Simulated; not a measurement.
# Single-point calculation of AlN

The run: single-point calculation of AlN (Pm-3m, 2 atoms in the cell). Method and program: DFT, PBEsol, plane waves, PAW, no spin polarisation.

The structure was built on a prototype by a generator. The geometry comes from this level: r2SCAN.

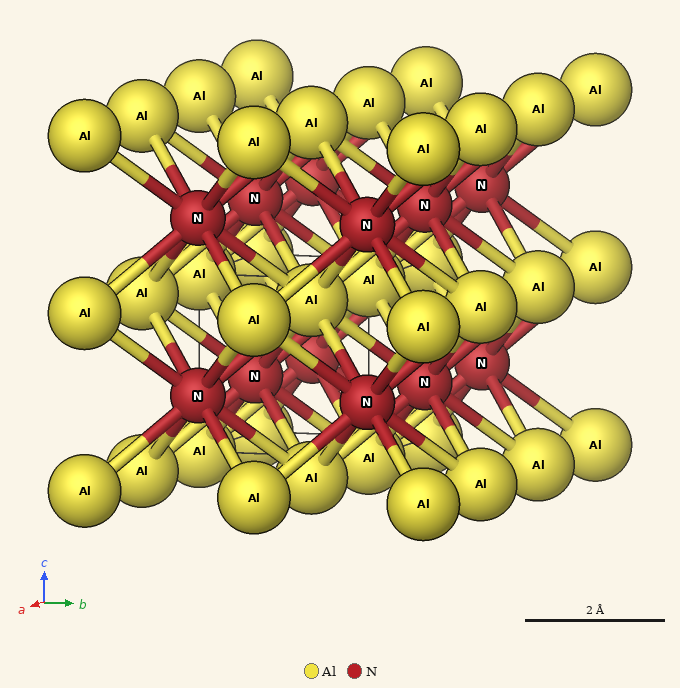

Fig. 1: The input geometry (ball-and-stick view of the cell of the calculation, repeated 3 × 2 × 2, seen slightly off an axis).

Results in brief

```json
{"quantity": "outcome", "value": "converged"}
{"quantity": "space group (tolerance 0.01 Å)", "value": "Pm-3m (221)"}
{"quantity": "electrons treated", "value": "8"}
{"quantity": "free energy", "value": "−902.6405 eV"}
{"quantity": "Fermi energy", "value": "12.591 eV"}
{"quantity": "band gap", "value": "none (metallic)"}
{"quantity": "pressure", "value": "1.04 GPa"}
{"quantity": "largest force (length of the vector)", "value": "under 0.001 eV/Å"}
{"quantity": "hardware", "value": "4 threads of an x86-64 CPU, shared host"}
{"quantity": "wall time", "value": "0.97 s (CPU time 1.6 s)"}
{"quantity": "peak memory", "value": "0.28 GiB"}
```

Input
```yaml
crystal:
  lattice:
    - [2.5854596286, 0.0, 0.0]
    - [0.0, 2.5854596286, 0.0]
    - [0.0, 0.0, 2.5854596286]
  atoms:
    - { symbol: Al, position: [0.0, 0.0, 0.0] }
    - { symbol: "N", position: [0.5, 0.5, 0.5] }
kpoints:
  mp_grid: { grid: [6, 6, 6] }
hamiltonian:
  xc: pbesol
scf:
  occupations: { method: fermi_dirac, width: 0.02 }
  n_extra_bands: 4
output:
  forces: true
  stress: true
  eigenvalues: true
  write_density: true
  write_potential: true
  elf: true
  volumetric_format: npy
```

Launch command:
```bash
dft run input.yaml --threads 4 --pin off --max-ram 3686MiB --backend cpu --events-out ev --progress --plain --runs-dir out
```

What the program printed
```
scf.n_extra_bands = 4 over 4 filled bands (N_el = 8.0): the run solves 8 bands
Engine: dft, x86_64-unknown-linux-gnu
Pseudopotentials: kind: paw
Pseudopotential: Al, paw, valence charge 3, recommended cutoff 420 eV (normal), Al.paw
Pseudopotential: N, paw, valence charge 5, recommended cutoff 420 eV (normal), N.paw
Functional definition: PBEsol
  exchange = pbesol_x
  correlation = pbesol_c
Crystal: 2 atoms, lattice volume = 17.283 Å³
Basis set: ecut = 420 eV, 341 PW (Γ), exchange–correlation on 36×36×36 points (8 copies of the dense FFT grid, shifted against one another)
Bands: 8, of which v1, the nominal top of the filled ones, is band 4 counted from 1 (3 counted from 0)
Symmetry: 48 space group operations
Space group: Pm-3m (ITA 221), of the structure as read, at distance tolerance 2.6e-5 Å
k-points: 20 of 216
Non-local potential: Al, projectors of the file, l = 0: 2, l = 1: 2, l = 2: 1
Non-local potential: N, projectors of the file, l = 0: 2, l = 1: 2, l = 2: 1
PAW form: soft (Blöchl's): semilocal exchange-correlation on the pseudo side does not see the compensation charge
PAW frozen core: Al, regenerated for the run's functional, and the local potential with it (the file was generated under x = pbe(κ = 0.804, μ = 0.2195149727645171), c = pbe(β = 0.06672455060314922))
PAW frozen core: N, regenerated for the run's functional, and the local potential with it (the file was generated under x = pbe(κ = 0.804, μ = 0.2195149727645171), c = pbe(β = 0.06672455060314922))
PAW one-centre angular grid: Al, 110 points (default); XC on 64 Gauss nodes
PAW one-centre angular grid: N, 110 points (default); XC on 64 Gauss nodes
Initial density: superposition of atomic densities (neutral atoms: chi_scale 0, normalization atom), corrected by the library's trained network
Initial wavefunctions: pseudopotential atomic-orbital guess
Functional: x = pbesol(κ = 0.804, μ = 0.12345679012345678), c = pbesol(β = 0.046)
SCF iter   1: F=—  HF=-902.642551 eV  |F-HF|=—  |Δ(HF+E_count)|=         —  Δρ=9.19e-3  dr2=1.38e-2  ethr=1.77e-3  ⟨swp⟩=5.1  Hψ=1146  notcnv=0
preconditioner: auto → none  [metal: Δε(μ)=0.029 eV  Ē_g=14.690 eV  σ=0.020 eV  W_gap=0.33  n_scr=0 (ndim 8)  ℏωp=25.3 eV  f_vac=0.000  D(μ)=1.65/eV (n_scr^D=18)]
SCF iter   2: F=—  HF=-902.640935 eV  |F-HF|=—  |Δ(HF+E_count)|=   1.62e-3  Δρ=4.41e-3  dr2=3.20e-3  ethr=1.73e-4  ⟨swp⟩=1.2  Hψ=324  notcnv=0
SCF iter   3: F=—  HF=-902.640484 eV  |F-HF|=—  |Δ(HF+E_count)|=   4.51e-4  Δρ=5.26e-4  dr2=5.07e-5  ethr=4.00e-5  ⟨swp⟩=2.1  Hψ=223  notcnv=0
SCF iter   4: F=—  HF=-902.640533 eV  |F-HF|=—  |Δ(HF+E_count)|=   4.88e-5  Δρ=2.27e-5  dr2=3.24e-8  ethr=6.34e-7  ⟨swp⟩=1.9  Hψ=198  notcnv=0
iter 5 did not close the SCF: its close was put off for the readings that it lacked (scf_convergence_deferred on its scf_iter line)
SCF iter   5: F=-902.640533 eV  HF=-902.640533 eV  |F-HF|=8.17e-10  |Δ(HF+E_count)|=   6.69e-8  Δρ=4.28e-6  dr2=2.16e-9  ethr=4.05e-10  ⟨swp⟩=2.5  Hψ=237  notcnv=0
SCF iter   6: F=-902.640533 eV  HF=-902.640533 eV  |F-HF|=1.05e-10  |Δ(HF+E_count)|=  2.85e-10  Δρ=8.31e-7  dr2=1.33e-10  ethr=2.70e-11  ⟨swp⟩=4.2  Hψ=666  notcnv=0
SCF 1 converged in 6 iterations: F = -902.640533 eV  dr2 = 1.33e-10
  greatest PAW one-centre occupation: 0.802 electrons in one spin orbital (limit 2), on the N atom at site 1 (counted from 0), in its partial waves of l = 0
```

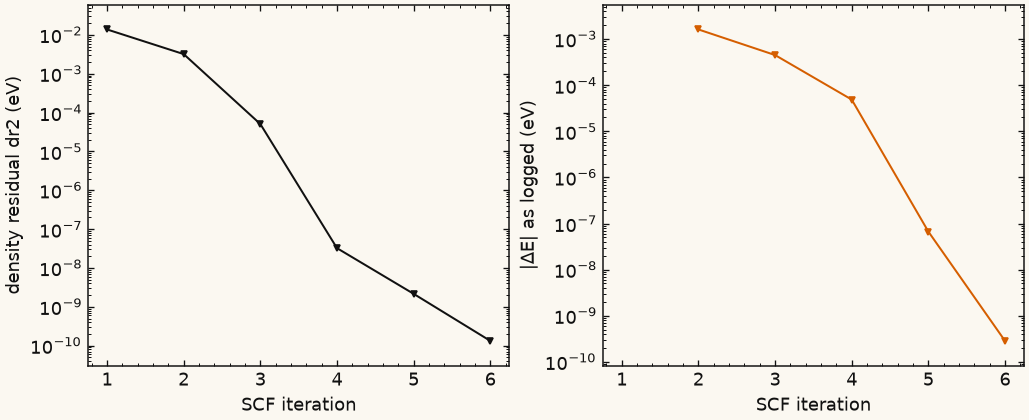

Fig. 2: Convergence of the self-consistent field: density residual dr2 and size of the energy change against the SCF iteration. The residual falls at every step.

```
SCF converged after 6 iterations
Free energy (F): -902.640533 eV
Harris-Foulkes:  -902.640533 eV  (|F-HF|=1.05e-10)
Internal energy: -902.638703 eV  (E = F + TS)
E sigma→0 (E₀):  -902.639618 eV
Entropy (-TS):   -0.001830 eV (-0.915 meV/atom)
Fermi energy:    12.591274 eV
--- Per-component energies (eV) ---
  E_band       = 41.131225
  E_kinetic    = 158.336596
  E_local      = -163.473475  (includes V_loc(G=0)·N_el)
  E_nonlocal   = 54.931277
  E_hartree    = 60.737048
  E_xc         = -101.060907
  E_vxc        = -108.073812  (∫ρ·V_xc dr)
  E_paw        = -576.522928  (= ΣΔE_a)
  E_vpaw       = -22.063377  (= ΣTr[D̂ρ^β])
  E_aug_tail   = 0.000088  (compensation charges beyond the density's cutoff)
  E_ewald      = -335.633641
  E_core_change = 0.047238  (= ΣΔE_core)
  E_smearing   = -0.001830  (= −TS)
  E_closure    = 0.000000  (closes the sum)
  Σ components = -902.640533   (vs F -902.640533, Δ=0.00e0)
--- Forces (eV/Å), atoms counted from 1 ---
  atom   1  Al    -0.00000000     0.00000000    -0.00000000
  atom   2  N      0.00000000    -0.00000000     0.00000000
  max |Σ_I F_I| component: 1.26e-29 eV/Å
--- Stress (GPa, compression-positive) ---
        1.039624      -0.000000       0.000000
       -0.000000       1.039624       0.000000
        0.000000       0.000000       1.039624
  P = ⅓ Tr σ = 1.0396 GPa (10.396 kbar)
--- Band table (eV; the first three rows and the last of 20) ---
  k-point 0: bands = ["-6.2243", "10.7398", "10.7398", "10.7398", "13.4254", "18.4108", "18.4108", "28.2632"]
  k-point 1: bands = ["-5.7526", "7.6723", "10.9773", "10.9773", "14.7410", "18.9795", "20.1247", "27.2950"]
  k-point 2: bands = ["-4.4890", "3.8184", "11.5108", "11.5108", "16.1344", "20.5867", "20.7234", "25.2881"]
  k-point 19: bands = ["0.5605", "7.2094", "7.2094", "7.2094", "13.6792", "13.6792", "13.6792", "20.0838"]
```

File rho_z.tsv
```
# z_ang	rho[e/angstrom^3]
# format = dft-planar-average/11
# lattice	2.585459629	0.000000000	0.000000000
# lattice	0.000000000	2.585459629	0.000000000
# lattice	0.000000000	0.000000000	2.585459629
# sites	2
# site	13	0.000000000	0.000000000	0.000000000
# site	7	1.292729814	1.292729814	1.292729814
0.000000	1.803894e-1
0.143637	1.907621e-1
0.287273	2.220377e-1
0.430910	2.758438e-1
0.574547	3.553148e-1
0.718183	4.636553e-1
0.861820	5.978326e-1
1.005457	7.296507e-1
1.149093	8.176200e-1
1.292730	8.461757e-1
1.436366	8.176200e-1
1.580003	7.296507e-1
1.723640	5.978326e-1
1.867276	4.636553e-1
2.010913	3.553148e-1
2.154550	2.758438e-1
2.298186	2.220377e-1
2.441823	1.907621e-1
```

File v_z.tsv
```
# z_ang	v_es[eV]	v_tot[eV]
# format = dft-planar-average/11
# xc	pbesol
# density_cutoff_ev	1680
# datasets	Al=:simpson_from_first_knot:soft:shift=-732380	N=:simpson_from_first_knot:soft:shift=-194789
# lattice	2.585459629	0.000000000	0.000000000
# lattice	0.000000000	2.585459629	0.000000000
# lattice	0.000000000	0.000000000	2.585459629
# sites	2
# site	13	0.000000000	0.000000000	0.000000000
# site	7	1.292729814	1.292729814	1.292729814
0.000000	3.582369e0	-7.852921e0
0.143637	3.667446e0	-7.717979e0
0.287273	3.910106e0	-7.460201e0
0.430910	4.411867e0	-7.012856e0
0.574547	5.111968e0	-6.470895e0
0.718183	5.357777e0	-6.691004e0
0.861820	4.810509e0	-7.812794e0
1.005457	3.621754e0	-9.415227e0
1.149093	2.414689e0	-1.087253e1
1.292730	1.928182e0	-1.144266e1
1.436366	2.414689e0	-1.087253e1
1.580003	3.621754e0	-9.415227e0
1.723640	4.810509e0	-7.812794e0
1.867276	5.357777e0	-6.691004e0
2.010913	5.111968e0	-6.470895e0
2.154550	4.411867e0	-7.012856e0
2.298186	3.910106e0	-7.460201e0
2.441823	3.667446e0	-7.717979e0
```

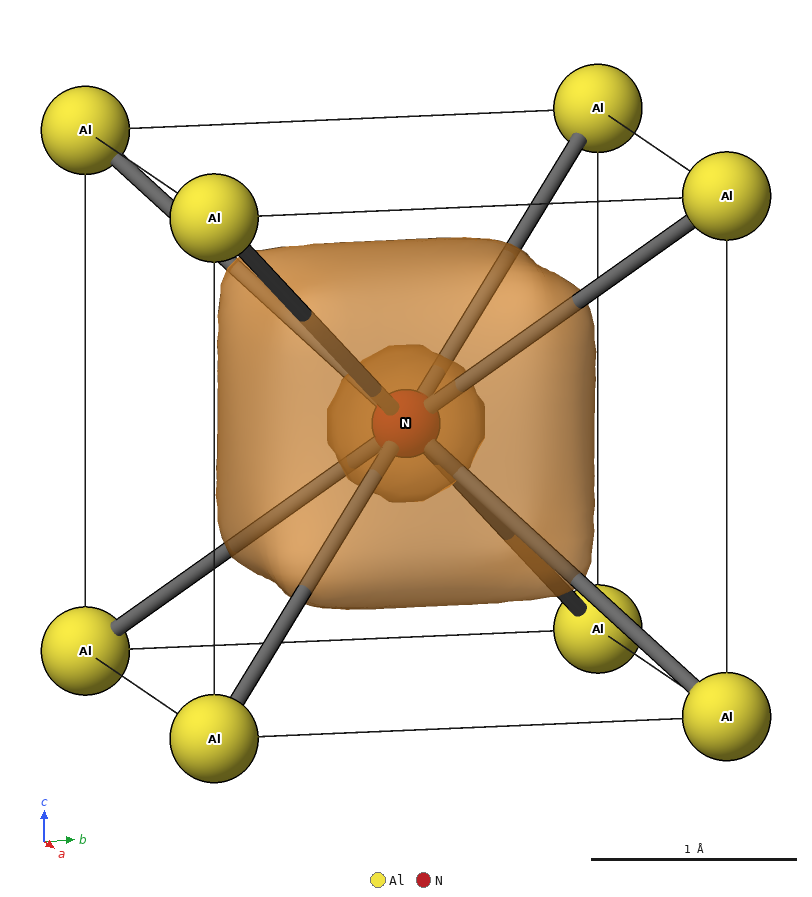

Fig. 3: Isosurface of the electron localisation function at 0.6 (orange), seen slightly off an axis. Only the valence region is drawn (cores and ρ < 0.01 e/Å³ removed). Sticks mark near contacts. The outline is the cell set on symmetry axes. Values along some short contacts: Al–N (2.24 Å): the ELF is about 0.65 at the midpoint. The plotted fields are those of the smooth pseudo-waves, so they aren't physical inside the PAW spheres.

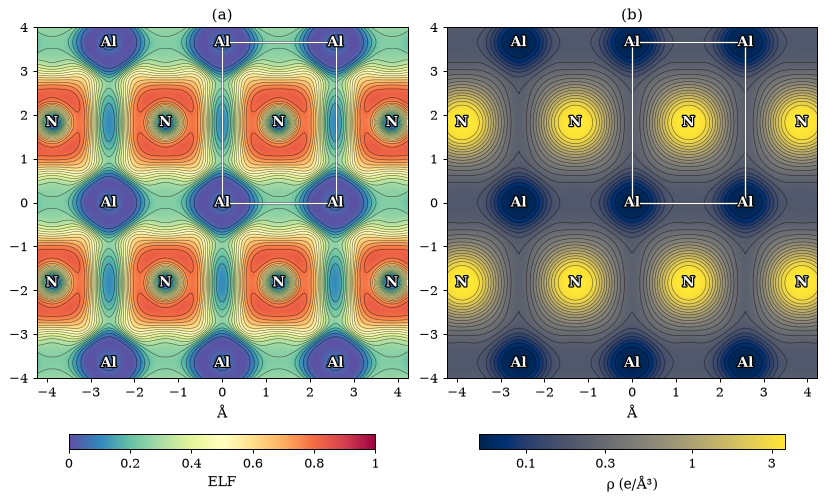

Fig. 4: (a) ELF; (b) valence charge density (pseudo) on the (011̄) plane of the conventional cell. The section cuts through Al and N sites. Al–N (2.24 Å): ρ at the midpoint is about 0.38 e/Å³; the ELF is about 0.65 at the midpoint. Away from the nuclei the density in this plane falls to 0.18 e/Å³ at its lowest.
